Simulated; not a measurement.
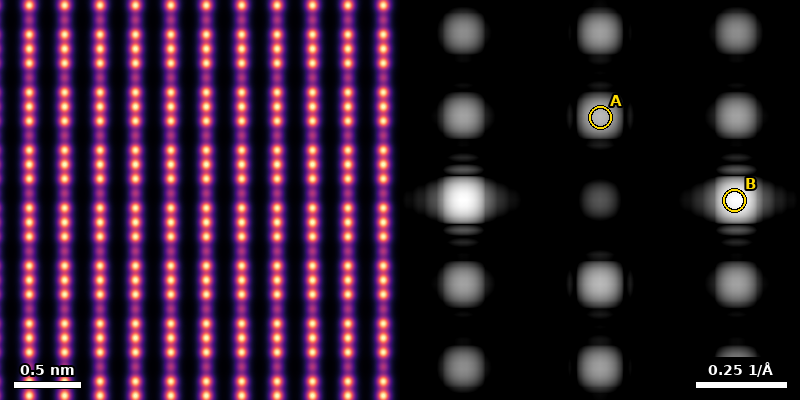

iDPC-like image of CoBi$_{3}$ (Fm-3m, No. 225) along [211]. Simulated as the projected potential of neutral atoms (B = 0.5 Å²) blurred by a 0.56 Å probe, the thin-sample limit of integrated differential phase contrast. Model: coordinates from a relaxation with DFT PBE, scalar-relativistic, plane waves, PAW; the starting structure was generated, so it need not be a known form of this composition.

The right panel is the modulus of the image's Fourier transform on a logarithmic scale.

a = 7.511 Å, b = 7.511 Å, c = 7.511 Å, α = 90.00°, β = 90.00°, γ = 90.00°

Question: Index the marked spots and give their plane spacings (the zone axis points at the viewer; indices equivalent by symmetry, or all signs reversed, are as good).

Answer: A: (1 -1 -1), d = 4.34 Å; B: (0 -2 2), d = 2.66 Å. A and B enclose 90°, and every spot obeys the zone law hu + kv + lw = 0 for [211].

The PBE cell relaxation behind this (4 atoms in its input) took 3.4 min (wall time) on one thread of Arm Neoverse V1, with a peak memory of 0.59 GiB. The host was shared with other jobs. The program was a development build.
